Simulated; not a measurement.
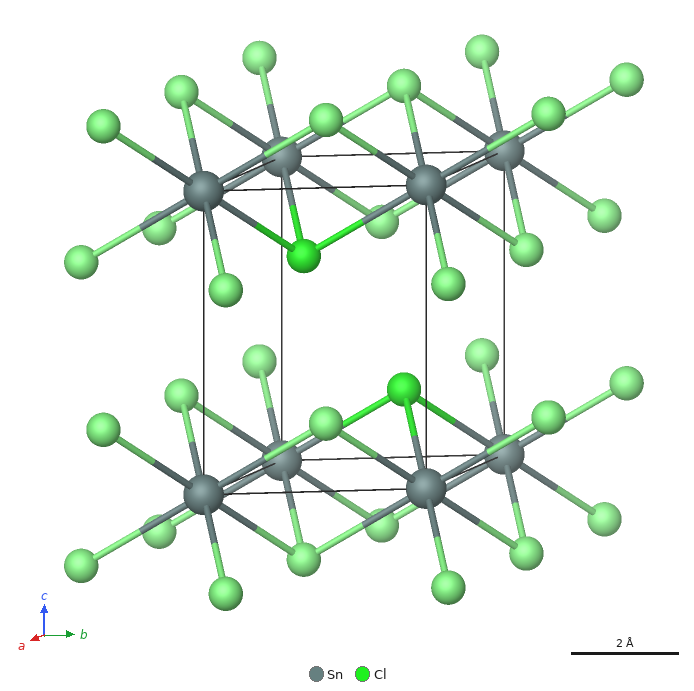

A ball-and-stick rendering, viewed slightly off an axis. The wireframe shows the conventional unit cell. Every bond is drawn to its end, so some atoms lie outside the box, in fainter colours. Cell: a = 4.25 Å, b = 4.25 Å, c = 5.79 Å, α = 90.00°, β = 90.00°, γ = 120.00°.

The model was built from a structure type filled with these elements by a generator (whether the compound takes this form wasn't checked). Earlier steps of the study may have refined or changed the cell and positions. It was the input of a calculation with the program.

Q: What is this?

A: This is SnCl2. Its lattice is primitive hexagonal, its space group P-3m1 (No. 164). The structure is of the kind named cadmium iodide (CdI₂, 1T) type. The cell comprises 1 formula unit: 1 Sn, 2 Cl. Sn bonds to six Cl in a distorted octahedral arrangement at about 2.9 Å. Each Cl has three Sn in a trigonal pyramidal arrangement at about 2.9 Å. The bonds build SnCl2 layers parallel to (001).

Theory: DFT PBE+D3(BJ), scalar-relativistic, plane waves, PAW. Numerical settings: a basis cut at 420 eV, 9×9×6 k-points, Gaussian smearing of 0.02 eV, no spin polarisation.

Q: Is it conducting or gapped at this level?

A: A semiconductor at this level, with a gap of 2.08 eV, indirect.

Q: List the Bader charges.

A: Sn +1.29 e; Cl -0.65 e.

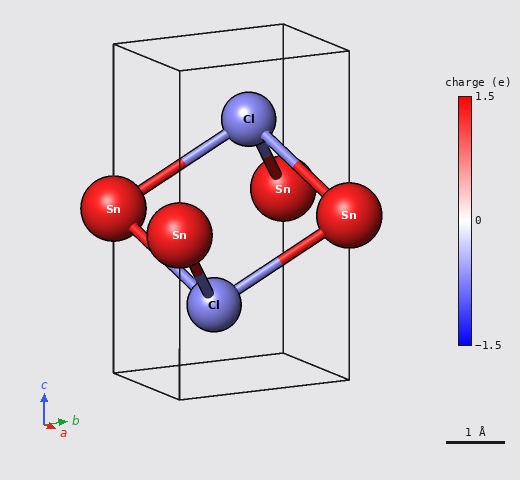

The atoms coloured by those charges. The run's cell of 3 atoms is drawn, so axes and origin can differ from the first picture.

Q: Is the structure in equilibrium?

A: Yes. All forces vanish to within 0.01 eV/Å. The pressure is 0.0 GPa, close to zero.

Timing: the PBE+D3(BJ) single point behind this (3 atoms in its input) took 46 s (wall time) on one thread of Intel Xeon Platinum 8259CL (Skylake/Cascade Lake), with a peak memory of 0.6 GiB. The command was `dft run input.yaml --threads 1 --pin off --max-ram 2048MiB --backend cpu --events-out ev --progress --plain --runs-dir out`. The host was shared, so the time is rough. The program was a development build.
